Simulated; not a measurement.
## Run report: Li2Se, molecular dynamics (part 1 of 4)

System: Li2Se (24 atoms in the cell).
Method: DFT, r2SCAN, plane waves, PAW.

The structure was built on a prototype by a generator. The run did not end well. The geometry comes from this level: r2SCAN. It belongs to a series of runs on one base structure; here: npt_langevin at 1300 K. Figures and captions count atoms from 1; the log counts them from 0 in places.

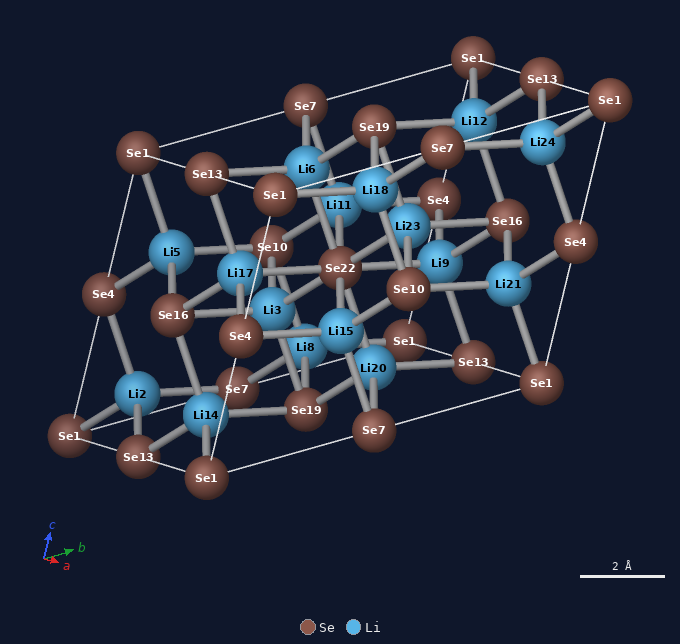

**Figure 1.** The starting structure (ball-and-stick view of the cell of the calculation, seen slightly off an axis; atoms are numbered from 1 in the order of the input). An atom can appear more than once, as a periodic image. Near neighbours in the periodic cell (some may lie outside the picture): Se has 8 Li at 2.59 Å; Li has 4 Se at 2.59 Å.

### What the run reported

| quantity | value |
| --- | --- |
| outcome | stopped at the time limit |
| mean temperature over the second half | 651 K |
| trajectory | 26 steps, 26 fs |
| ensemble | npt_langevin |
| temperature in the input | 1300 K |
| time step | 1.0 fs |
| space group of the start (tolerance 0.01 Å) | Fm-3m (225) |
| hardware | 4 threads of Arm Neoverse V1, 112 GiB of memory available, shared host |
| wall time | 7.6 min (CPU time 30 min) |
| peak memory | 2.8 GiB |

### Diagnosis

The run was cut off by its time limit, so the output is incomplete.

### Input file
```yaml
crystal:
  lattice:
    - [0.0, 5.9870421227, 5.9870421227]
    - [5.9870421227, 0.0, 5.9870421227]
    - [5.9870421227, 5.9870421227, 0.0]
  atoms:
    - { symbol: Se, position: [0.0, 0.0, 0.0] }
    - { symbol: Li, position: [0.125, 0.125, 0.125] }
    - { symbol: Li, position: [0.375, 0.375, 0.375] }
    - { symbol: Se, position: [0.0, 0.0, 0.5] }
    - { symbol: Li, position: [0.125, 0.125, 0.625] }
    - { symbol: Li, position: [0.375, 0.375, 0.875] }
    - { symbol: Se, position: [0.0, 0.5, 0.0] }
    - { symbol: Li, position: [0.125, 0.625, 0.125] }
    - { symbol: Li, position: [0.375, 0.875, 0.375] }
    - { symbol: Se, position: [0.0, 0.5, 0.5] }
    - { symbol: Li, position: [0.125, 0.625, 0.625] }
    - { symbol: Li, position: [0.375, 0.875, 0.875] }
    - { symbol: Se, position: [0.5, 0.0, 0.0] }
    - { symbol: Li, position: [0.625, 0.125, 0.125] }
    - { symbol: Li, position: [0.875, 0.375, 0.375] }
    - { symbol: Se, position: [0.5, 0.0, 0.5] }
    - { symbol: Li, position: [0.625, 0.125, 0.625] }
    - { symbol: Li, position: [0.875, 0.375, 0.875] }
    - { symbol: Se, position: [0.5, 0.5, 0.0] }
    - { symbol: Li, position: [0.625, 0.625, 0.125] }
    - { symbol: Li, position: [0.875, 0.875, 0.375] }
    - { symbol: Se, position: [0.5, 0.5, 0.5] }
    - { symbol: Li, position: [0.625, 0.625, 0.625] }
    - { symbol: Li, position: [0.875, 0.875, 0.875] }
kpoints:
  mp_grid: { grid: [2, 2, 2] }
hamiltonian:
  xc: r2scan
scf:
  occupations: { method: fermi_dirac, width: 0.112 }
md:
  ensemble: npt_langevin
  temperature: 1300
  timestep: 1.0
  n_steps: 30
  initial_velocities: maxwell_boltzmann
  seed: 3936
```

Launch command:
```bash
dft run input.yaml --threads 4 --pin off --max-ram 3686MiB --backend cpu --events-out ev --progress --plain --runs-dir out
```

### Output
```
Warning: md: disabling space-group detection — thermal motion breaks the input geometry's symmetry, so no spatial operation reduces the k-mesh or symmetrises the density; time reversal is kept, so that k and −k are solved as one point where they differ and the mesh holds both, and exact exchange and, on two spinor components, a DFT+U term hold to it where the run has them: on two components no moment then forms, and a state that bears one, which a typed moment (crystal.atoms[].spin; refused beside efield: under a hybrid functional) reaches, can lie lower, under hf by electronvolts; crystal.symmetry.detect: false (a key that needs symmetry detection or time reversal refuses this as the deck is read) with time_reversal: false beside it drops time reversal too
band count auto-derived: 113 (N_el = 176.0; filled up to band 88; 112 by the electrons, moments and atoms)
Engine: dft, aarch64-unknown-linux-gnu
Pseudopotentials: kind: paw
Pseudopotential: Se, paw, valence charge 16, recommended cutoff 500 eV (meta_gga), Se.paw
Pseudopotential: Li, paw, valence charge 3, recommended cutoff 500 eV (meta_gga), Li.paw
Functional definition: r2SCAN
  parameter k0 = 0.174
  parameter k1 = 0.065
  parameter a1 = 4.9479
  exchange = r2scan_x(k0 = k0, k1 = k1, a1 = a1)
  correlation = r2scan_c
Crystal: 24 atoms, lattice volume = 429.207 Å³
Basis set: ecut = 500 eV (smoothed over ±3.0 %; plane waves to 520.2 eV, density to 2080.8 eV), 11575 PW (Γ), exchange–correlation on 256×256×256 points (64 copies of the dense FFT grid, shifted against one another)
Bands: 113, of which v1, the nominal top of the filled ones, is band 88 counted from 1 (87 counted from 0)
Symmetry: 1 space group operations
k-points: 8
Non-local potential: Se, projectors of the file, l = 0: 2, l = 1: 2, l = 2: 3, l = 3: 1
Non-local potential: Li, projectors of the file, l = 0: 3, l = 1: 2, l = 2: 1
PAW form: soft (Blöchl's): semilocal exchange-correlation on the pseudo side does not see the compensation charge
PAW frozen core: Se, regenerated for the run's functional (the file was generated under x = pbe(κ = 0.804, μ = 0.2195149727645171), c = pbe(β = 0.06672455060314922))
PAW one-centre angular grid: Se, 590 points (default); XC on 160 Gauss nodes
PAW one-centre angular grid: Li, 302 points (default); XC on 327 of its mesh's 2665 points in the sphere
Initial density: superposition of atomic densities (neutral atoms: chi_scale 0, normalization atom), corrected by the library's trained network
Initial wavefunctions: pseudopotential atomic-orbital guess
Functional: x = r2scan, c = r2scan; τ floored in thin density (d = 2e-4 eV/Å³)
SCF iter   1: F=—  HF=-47140.917741 eV  |F-HF|=—  |Δ(HF+E_count)|=         —  Δρ=3.74e-3  dr2=9.19e-2  dr2_τ=6.15e-2  ethr=1.77e-3  ⟨swp⟩=11.5  Hψ=4613  notcnv=0
preconditioner: auto → Resta (q_TF=auto, 2.352 Å⁻¹)  ε∞=2.8  [insulator: Δε(μ)=3.518 eV  Ē_g=10.835 eV  σ=0.112 eV  W_gap=1.00  n_scr=112 (ndim 8)  ℏωp=14.3 eV  f_vac=0.044  D(μ)=0.00/eV (n_scr^D=0)  ε∞_Penn≈2.8]
SCF iter   2: F=—  HF=-47141.378436 eV  |F-HF|=—  |Δ(HF+E_count)|=   4.61e-1  Δρ=2.03e-3  dr2=2.48e-2  dr2_τ=5.52e-4  ethr=5.22e-5  ⟨swp⟩=2.0  Hψ=1808  notcnv=0  defer=136
SCF iter   3: F=—  HF=-47141.379794 eV  |F-HF|=—  |Δ(HF+E_count)|=   1.36e-3  Δρ=6.85e-4  dr2=2.59e-3  dr2_τ=6.35e-5  ethr=1.41e-5  ⟨swp⟩=2.0  Hψ=960  notcnv=0  defer=136
SCF iter   4: F=—  HF=-47141.380286 eV  |F-HF|=—  |Δ(HF+E_count)|=   4.92e-4  Δρ=2.30e-4  dr2=1.49e-4  dr2_τ=4.67e-6  ethr=1.47e-6  ⟨swp⟩=2.0  Hψ=1024  notcnv=0  defer=136
SCF iter   5: F=—  HF=-47141.380318 eV  |F-HF|=—  |Δ(HF+E_count)|=   3.23e-5  Δρ=4.30e-5  dr2=1.40e-5  dr2_τ=2.71e-7  ethr=8.49e-8  ⟨swp⟩=2.0  Hψ=1472  notcnv=0  defer=136
SCF iter   6: F=—  HF=-47141.380434 eV  |F-HF|=—  |Δ(HF+E_count)|=   1.16e-4  Δρ=1.21e-5  dr2=9.89e-7  dr2_τ=1.12e-8  ethr=7.97e-9  ⟨swp⟩=2.0  Hψ=1023  notcnv=0  defer=136
SCF iter   7: F=—  HF=-47141.380435 eV  |F-HF|=—  |Δ(HF+E_count)|=   3.08e-7  Δρ=2.14e-6  dr2=2.88e-8  dr2_τ=1.06e-9  ethr=5.62e-10  ⟨swp⟩=2.0  Hψ=1343  notcnv=0  defer=136
SCF iter   8: F=-47141.380435 eV  HF=-47141.380435 eV  |F-HF|=5.14e-9  |Δ(HF+E_count)|=   1.15e-8  Δρ=1.10e-6  dr2=8.20e-9  dr2_τ=1.15e-10  ethr=1.36e-11  ⟨swp⟩=3.1  Hψ=2366  notcnv=0
SCF 1 converged in 8 iterations: F = -47141.380435 eV  dr2 = 8.20e-9
  greatest PAW one-centre occupation: 1.000 electrons in one spin orbital (limit 2), on the Se atom at site 0 (counted from 0), in its partial waves of l = 2
md step     0: t =     0.00 fs  T =  1245.8 K  F+E_penalty+E_count = -47141.38043450 eV  E_kin = 3.864874 eV  conserved = -47138.19465134 eV  P_inst = 0.9858 GPa  V = 429.2071 Å³  selection 1  (8 SCF iters)
Crystal: 24 atoms, lattice volume = 429.171 Å³
Initial density: handed on by an earlier stage of this run
Initial wavefunctions: those handed on with the density
iter 1 solved again at ethr=2.96e-6 eV; its pass at ethr=3.10e-3 eV (dr2=5.21e-3 eV) is discarded
SCF iter   1: F=—  HF=-47141.364945 eV  |F-HF|=—  |Δ(HF+E_count)|=         —  Δρ=1.40e-3  dr2=5.23e-3  dr2_τ=3.92e-3  ethr=2.96e-6  ⟨swp⟩=2.4  Hψ=4516  notcnv=0
preconditioner: auto → Resta (q_TF=auto, 2.352 Å⁻¹)  ε∞=2.8  [insulator: Δε(μ)=3.429 eV  Ē_g=10.743 eV  σ=0.112 eV  W_gap=1.00  n_scr=112 (ndim 8)  ℏωp=14.3 eV  f_vac=0.049  D(μ)=0.00/eV (n_scr^D=0)  ε∞_Penn≈2.8]
SCF iter   2: F=—  HF=-47141.369529 eV  |F-HF|=—  |Δ(HF+E_count)|=   4.58e-3  Δρ=7.34e-4  dr2=1.33e-3  dr2_τ=1.10e-4  ethr=2.96e-6  ⟨swp⟩=2.0  Hψ=1253  notcnv=0
SCF iter   3: F=—  HF=-47141.369941 eV  |F-HF|=—  |Δ(HF+E_count)|=   4.13e-4  Δρ=8.96e-5  dr2=3.34e-5  dr2_τ=7.44e-7  ethr=7.55e-7  ⟨swp⟩=2.0  Hψ=1063  notcnv=0
SCF iter   4: F=—  HF=-47141.369944 eV  |F-HF|=—  |Δ(HF+E_count)|=   2.69e-6  Δρ=2.07e-5  dr2=2.03e-6  dr2_τ=9.27e-8  ethr=1.90e-8  ⟨swp⟩=2.0  Hψ=1534  notcnv=0
SCF iter   5: F=—  HF=-47141.370047 eV  |F-HF|=—  |Δ(HF+E_count)|=   1.03e-4  Δρ=8.86e-6  dr2=2.89e-7  dr2_τ=2.30e-8  ethr=1.16e-9  ⟨swp⟩=2.0  Hψ=1574  notcnv=0
SCF iter   6: F=—  HF=-47141.370047 eV  |F-HF|=—  |Δ(HF+E_count)|=   1.34e-7  Δρ=3.16e-6  dr2=3.31e-8  dr2_τ=1.99e-9  ethr=1.64e-10  ⟨swp⟩=2.0  Hψ=1574  notcnv=0
SCF iter   7: F=-47141.370047 eV  HF=-47141.370047 eV  |F-HF|=1.10e-9  |Δ(HF+E_count)|=   3.73e-8  Δρ=5.93e-7  dr2=1.76e-9  dr2_τ=4.77e-11  ethr=1.36e-11  ⟨swp⟩=3.0  Hψ=2344  notcnv=0
SCF 2 converged in 7 iterations: F = -47141.370047 eV  dr2 = 1.76e-9
  greatest PAW one-centre occupation: 1.000 electrons in one spin orbital (limit 2), on the Se atom at site 18 (counted from 0), in its partial waves of l = 2
md step     1: t =     1.00 fs  T =  1194.1 K  F+E_penalty+E_count = -47141.37004700 eV  E_kin = 3.704501 eV  conserved = -47138.19446597 eV  P_inst = 0.9556 GPa  V = 429.1712 Å³  selection 1  (7 SCF iters)
[... from here on the SCF iterations and repeated set-up lines of each step are left out, up to the last step ...]
SCF 3 converged in 7 iterations: F = -47141.340207 eV  dr2 = 1.71e-9
md step     2: t =     2.00 fs  T =  1138.6 K  F+E_penalty+E_count = -47141.34020672 eV  E_kin = 3.532243 eV  conserved = -47138.19434844 eV  P_inst = 0.9355 GPa  V = 429.1290 Å³  selection 1  (7 SCF iters)
SCF 4 converged in 7 iterations: F = -47141.291953 eV  dr2 = 1.70e-9
md step     3: t =     3.00 fs  T =  1114.6 K  F+E_penalty+E_count = -47141.29195305 eV  E_kin = 3.457764 eV  conserved = -47138.19432312 eV  P_inst = 0.9457 GPa  V = 429.1503 Å³  selection 1  (7 SCF iters)
SCF 5 converged in 7 iterations: F = -47141.225641 eV  dr2 = 1.67e-9
md step     4: t =     4.00 fs  T =  1105.8 K  F+E_penalty+E_count = -47141.22564068 eV  E_kin = 3.430570 eV  conserved = -47138.19430615 eV  P_inst = 0.9768 GPa  V = 429.1945 Å³  selection 1  (7 SCF iters)
SCF 6 converged in 5 iterations: F = -47141.142881 eV  dr2 = 2.89e-9
md step     5: t =     5.00 fs  T =  1087.7 K  F+E_penalty+E_count = -47141.14288106 eV  E_kin = 3.374289 eV  conserved = -47138.19417686 eV  P_inst = 1.0126 GPa  V = 429.2108 Å³  selection 1  (5 SCF iters)
SCF 7 converged in 5 iterations: F = -47141.047254 eV  dr2 = 4.82e-9
md step     6: t =     6.00 fs  T =  1022.7 K  F+E_penalty+E_count = -47141.04725444 eV  E_kin = 3.172805 eV  conserved = -47138.19398928 eV  P_inst = 1.0173 GPa  V = 429.2457 Å³  selection 1  (5 SCF iters)
SCF 8 converged in 5 iterations: F = -47140.939150 eV  dr2 = 5.40e-9
md step     7: t =     7.00 fs  T =   999.1 K  F+E_penalty+E_count = -47140.93915024 eV  E_kin = 3.099441 eV  conserved = -47138.19400101 eV  P_inst = 1.0617 GPa  V = 429.2583 Å³  selection 1  (5 SCF iters)
SCF 9 converged in 5 iterations: F = -47140.818283 eV  dr2 = 7.76e-9
md step     8: t =     8.00 fs  T =   938.9 K  F+E_penalty+E_count = -47140.81828330 eV  E_kin = 2.912712 eV  conserved = -47138.19382944 eV  P_inst = 1.0915 GPa  V = 429.1887 Å³  selection 1  (5 SCF iters)
SCF 10 converged in 5 iterations: F = -47140.690729 eV  dr2 = 7.07e-9
md step     9: t =     9.00 fs  T =   854.7 K  F+E_penalty+E_count = -47140.69072933 eV  E_kin = 2.651468 eV  conserved = -47138.19361299 eV  P_inst = 1.1126 GPa  V = 429.0457 Å³  selection 1  (5 SCF iters)
SCF 11 converged in 7 iterations: F = -47140.559897 eV  dr2 = 1.25e-9
md step    10: t =    10.00 fs  T =   847.0 K  F+E_penalty+E_count = -47140.55989651 eV  E_kin = 2.627576 eV  conserved = -47138.19348790 eV  P_inst = 1.2024 GPa  V = 428.8033 Å³  selection 1  (7 SCF iters)
SCF 12 converged in 5 iterations: F = -47140.423897 eV  dr2 = 4.23e-9
md step    11: t =    11.00 fs  T =   882.5 K  F+E_penalty+E_count = -47140.42389743 eV  E_kin = 2.737681 eV  conserved = -47138.19350635 eV  P_inst = 1.3303 GPa  V = 428.5309 Å³  selection 1  (5 SCF iters)
SCF 13 converged in 5 iterations: F = -47140.280624 eV  dr2 = 5.29e-9
md step    12: t =    12.00 fs  T =   852.4 K  F+E_penalty+E_count = -47140.28062448 eV  E_kin = 2.644451 eV  conserved = -47138.19347033 eV  P_inst = 1.4091 GPa  V = 428.2937 Å³  selection 1  (5 SCF iters)
SCF 14 converged in 5 iterations: F = -47140.135007 eV  dr2 = 6.79e-9
md step    13: t =    13.00 fs  T =   776.1 K  F+E_penalty+E_count = -47140.13500689 eV  E_kin = 2.407525 eV  conserved = -47138.19320602 eV  P_inst = 1.4493 GPa  V = 428.0975 Å³  selection 1  (5 SCF iters)
SCF 15 converged in 5 iterations: F = -47139.991560 eV  dr2 = 4.16e-9
md step    14: t =    14.00 fs  T =   719.2 K  F+E_penalty+E_count = -47139.99156035 eV  E_kin = 2.231215 eV  conserved = -47138.19306798 eV  P_inst = 1.4985 GPa  V = 427.9473 Å³  selection 1  (5 SCF iters)
SCF 16 converged in 5 iterations: F = -47139.852577 eV  dr2 = 6.24e-9
md step    15: t =    15.00 fs  T =   685.6 K  F+E_penalty+E_count = -47139.85257710 eV  E_kin = 2.126919 eV  conserved = -47138.19300013 eV  P_inst = 1.5640 GPa  V = 427.7868 Å³  selection 1  (5 SCF iters)
SCF 17 converged in 5 iterations: F = -47139.720387 eV  dr2 = 4.51e-9
md step    16: t =    16.00 fs  T =   632.5 K  F+E_penalty+E_count = -47139.72038747 eV  E_kin = 1.962216 eV  conserved = -47138.19293186 eV  P_inst = 1.6104 GPa  V = 427.6147 Å³  selection 1  (5 SCF iters)
SCF 18 converged in 5 iterations: F = -47139.595513 eV  dr2 = 3.87e-9
md step    17: t =    17.00 fs  T =   595.2 K  F+E_penalty+E_count = -47139.59551324 eV  E_kin = 1.846560 eV  conserved = -47138.19282763 eV  P_inst = 1.6556 GPa  V = 427.5100 Å³  selection 1  (5 SCF iters)
SCF 19 converged in 5 iterations: F = -47139.478474 eV  dr2 = 5.07e-9
md step    18: t =    18.00 fs  T =   671.9 K  F+E_penalty+E_count = -47139.47847389 eV  E_kin = 2.084516 eV  conserved = -47138.19294023 eV  P_inst = 1.7749 GPa  V = 427.4970 Å³  selection 1  (5 SCF iters)
SCF 20 converged in 5 iterations: F = -47139.367273 eV  dr2 = 4.86e-9
md step    19: t =    19.00 fs  T =   674.5 K  F+E_penalty+E_count = -47139.36727298 eV  E_kin = 2.092541 eV  conserved = -47138.19286804 eV  P_inst = 1.8288 GPa  V = 427.5280 Å³  selection 1  (5 SCF iters)
SCF 21 converged in 6 iterations: F = -47139.265938 eV  dr2 = 1.99e-8
md step    20: t =    20.00 fs  T =   660.5 K  F+E_penalty+E_count = -47139.26593845 eV  E_kin = 2.048987 eV  conserved = -47138.19280776 eV  P_inst = 1.8649 GPa  V = 427.5571 Å³  selection 1  (6 SCF iters)
SCF 22 converged in 5 iterations: F = -47139.176980 eV  dr2 = 4.44e-9
md step    21: t =    21.00 fs  T =   616.3 K  F+E_penalty+E_count = -47139.17698040 eV  E_kin = 1.911945 eV  conserved = -47138.19274712 eV  P_inst = 1.8735 GPa  V = 427.5671 Å³  selection 1  (5 SCF iters)
SCF 23 converged in 5 iterations: F = -47139.098245 eV  dr2 = 4.46e-9
md step    22: t =    22.00 fs  T =   633.9 K  F+E_penalty+E_count = -47139.09824495 eV  E_kin = 1.966512 eV  conserved = -47138.19276353 eV  P_inst = 1.9307 GPa  V = 427.5063 Å³  selection 1  (5 SCF iters)
SCF 24 converged in 5 iterations: F = -47139.031434 eV  dr2 = 4.52e-9
md step    23: t =    23.00 fs  T =   581.2 K  F+E_penalty+E_count = -47139.03143367 eV  E_kin = 1.802973 eV  conserved = -47138.19269711 eV  P_inst = 1.9310 GPa  V = 427.4188 Å³  selection 1  (5 SCF iters)
SCF 25 converged in 5 iterations: F = -47138.984046 eV  dr2 = 4.25e-9
md step    24: t =    24.00 fs  T =   584.8 K  F+E_penalty+E_count = -47138.98404568 eV  E_kin = 1.814109 eV  conserved = -47138.19268358 eV  P_inst = 1.9568 GPa  V = 427.4201 Å³  selection 1  (5 SCF iters)
SCF 26 converged in 5 iterations: F = -47138.952712 eV  dr2 = 5.52e-9
md step    25: t =    25.00 fs  T =   609.7 K  F+E_penalty+E_count = -47138.95271189 eV  E_kin = 1.891360 eV  conserved = -47138.19281564 eV  P_inst = 1.9827 GPa  V = 427.5032 Å³  selection 1  (5 SCF iters)
Crystal: 24 atoms, lattice volume = 427.599 Å³
SCF iter   1: F=—  HF=-47138.931210 eV  |F-HF|=—  |Δ(HF+E_count)|=         —  Δρ=1.39e-4  dr2=8.11e-5  dr2_τ=3.49e-5  ethr=5.78e-7  ⟨swp⟩=2.6  Hψ=1920  notcnv=0  defer=119
preconditioner: auto → Resta (q_TF=auto, 2.353 Å⁻¹)  ε∞=2.8  [insulator: Δε(μ)=2.326 eV  Ē_g=10.623 eV  σ=0.112 eV  W_gap=1.00  n_scr=112 (ndim 8)  ℏωp=14.4 eV  f_vac=0.048  D(μ)=0.00/eV (n_scr^D=0)  ε∞_Penn≈2.8]
SCF iter   2: F=—  HF=-47138.931252 eV  |F-HF|=—  |Δ(HF+E_count)|=   4.22e-5  Δρ=7.05e-5  dr2=1.61e-5  dr2_τ=1.00e-6  ethr=4.61e-8  ⟨swp⟩=2.1  Hψ=1259  notcnv=0  defer=119
SCF iter   3: F=—  HF=-47138.931349 eV  |F-HF|=—  |Δ(HF+E_count)|=   9.69e-5  Δρ=1.34e-5  dr2=6.36e-7  dr2_τ=1.65e-8  ethr=9.16e-9  ⟨swp⟩=2.0  Hψ=1425  notcnv=0  defer=119
SCF iter   4: F=—  HF=-47138.931349 eV  |F-HF|=—  |Δ(HF+E_count)|=   1.21e-7  Δρ=3.17e-6  dr2=5.65e-8  dr2_τ=2.58e-9  ethr=3.61e-10  ⟨swp⟩=2.0  Hψ=1485  notcnv=0  defer=119
SCF iter   5: F=-47138.931349 eV  HF=-47138.931349 eV  |F-HF|=5.99e-9  |Δ(HF+E_count)|=   1.46e-8  Δρ=1.29e-6  dr2=5.38e-9  dr2_τ=3.96e-10  ethr=1.36e-11  ⟨swp⟩=4.0  Hψ=2953  notcnv=0
SCF 27 converged in 5 iterations: F = -47138.931349 eV  dr2 = 5.38e-9
md step    26: t =    26.00 fs  T =   670.0 K  F+E_penalty+E_count = -47138.93134937 eV  E_kin = 2.078348 eV  conserved = -47138.19305305 eV  P_inst = 2.0301 GPa  V = 427.5989 Å³  selection 1  (5 SCF iters)
Crystal: 24 atoms, lattice volume = 427.655 Å³
SCF iter   1: F=—  HF=-47138.921169 eV  |F-HF|=—  |Δ(HF+E_count)|=         —  Δρ=1.27e-4  dr2=5.86e-5  dr2_τ=2.99e-5  ethr=4.61e-7  ⟨swp⟩=4.0  Hψ=2077  notcnv=0  defer=105
```

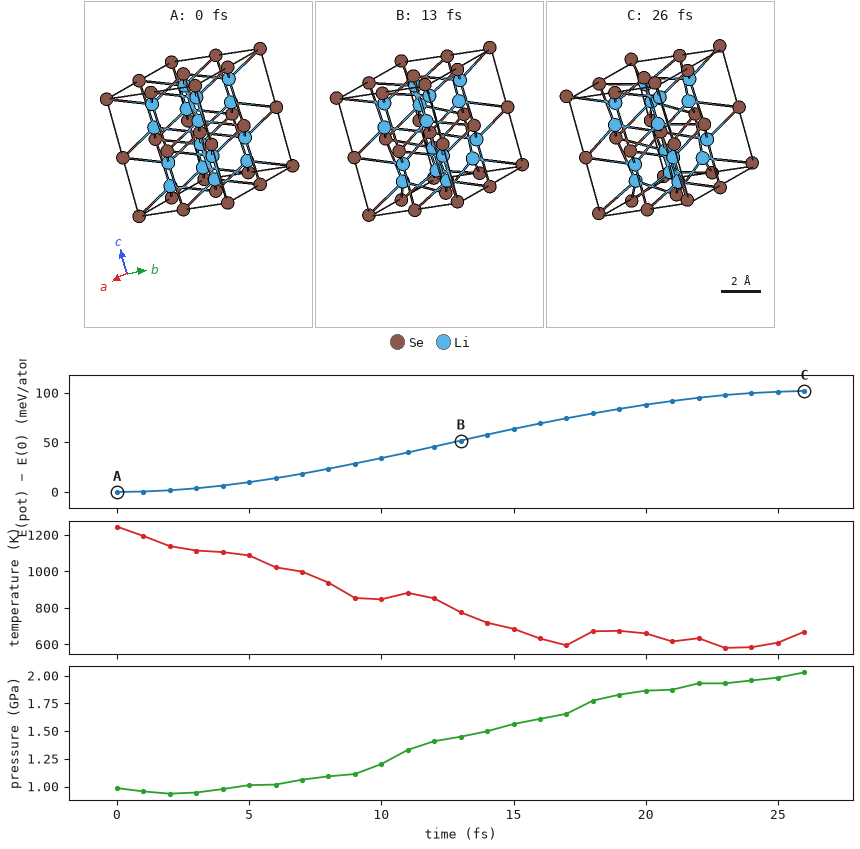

**Figure 2.** Frames of the molecular dynamics (ball-and-stick, reduced simulation cell, seen slightly off an axis) above the curves, on which the letters mark them. The trajectory kept here has 27 frames over 26 fs. The temperature starts at 1246 K, ranges from 581 to 1246 K and averages 651 K over the second half. The potential energy ends 102.0 meV/atom above its first value. The conserved quantity stays within 0.082 meV/atom. With the common drift removed, the root-mean-square displacement is 0.26 Å, and Li5 has moved furthest (0.49 Å).
